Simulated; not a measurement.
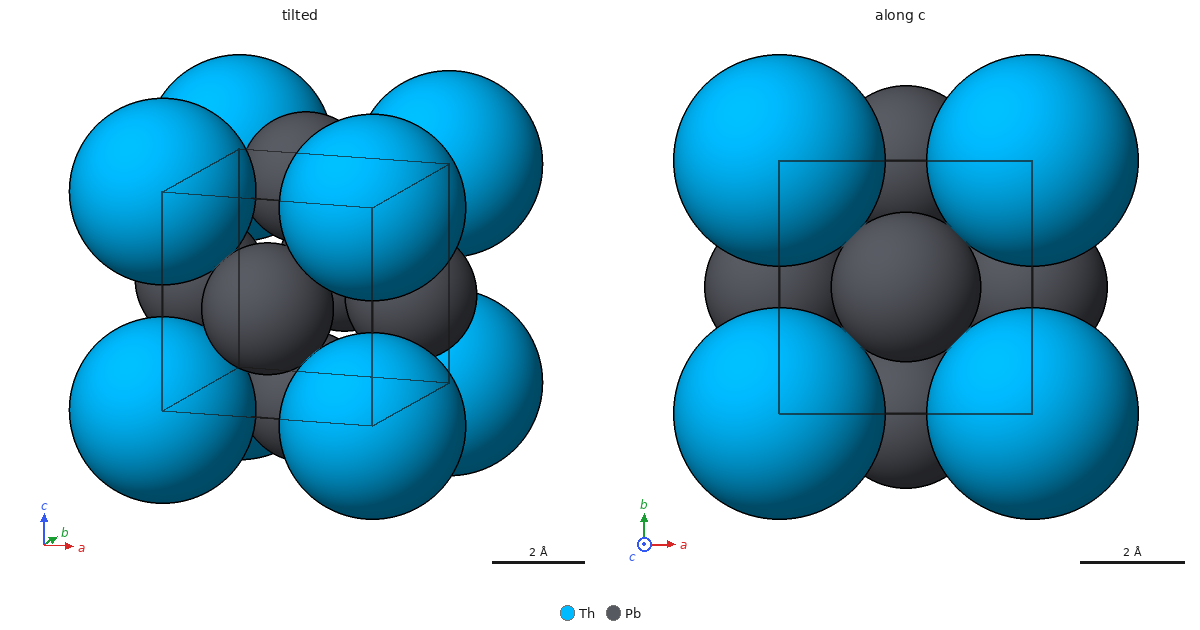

The image is a space-filling drawing of a crystal, viewed slightly off an axis and along the c axis. The box is the conventional unit cell; atoms on or close to its faces, edges and corners are drawn wherever they repeat. Cell: a = 4.89 Å, b = 4.89 Å, c = 4.89 Å, α = 90.00°, β = 90.00°, γ = 90.00°.

The initial geometry was a structure type known for this compound. Earlier steps of the study may have refined or changed the cell and positions. A calculation with the program used it as input.

Question: Describe the arrangement of the atoms.

Answer: The structure is one of ThPb3. Symmetry: Pm-3m (No. 221), primitive cubic lattice. Its structure type: Cu₃Au (L1₂) type. The cell has 4 atoms, namely 1 Th, 3 Pb. Each Th has twelve Pb in a cuboctahedral arrangement at about 3.5 Å. Each Pb atom is coordinated by eight Pb and four Th in a cuboctahedral arrangement (about 3.5 Å to Pb, 3.5 Å to Th).

Method used: DFT r2SCAN, scalar-relativistic, plane waves, PAW. It ran with a kinetic-energy cutoff of 500 eV, k-grid 8×8×8, Gaussian smearing of 0.05 eV, no spin polarisation.

Question: What is the electronic character?

Answer: A metal: bands cross the Fermi level.

Question: State the Bader charges by element.

Answer: Th +1.55 e; Pb -0.52 e.

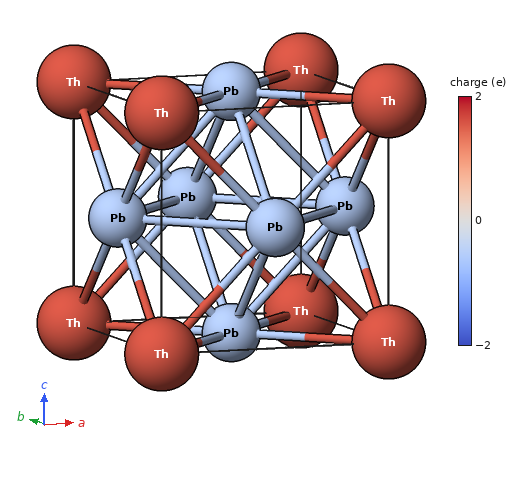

The atoms coloured by those charges. The run's cell of 4 atoms is drawn.

Question: Does this geometry sit at a stationary point of the energy?

Answer: Yes. All forces vanish to within 0.01 eV/Å. The pressure is 0.0 GPa, close to zero.

Time and hardware: a run of the r2SCAN single point behind this (4 atoms in its input) needed 23 s of wall time on 4 threads of Arm Neoverse V2, with a peak memory of 0.83 GiB. The command was `dft run input.yaml --threads 4 --pin off --max-ram 6144MiB --backend cpu --events-out ev --progress --plain --runs-dir out`. The host was shared with other jobs. The program was a development build.
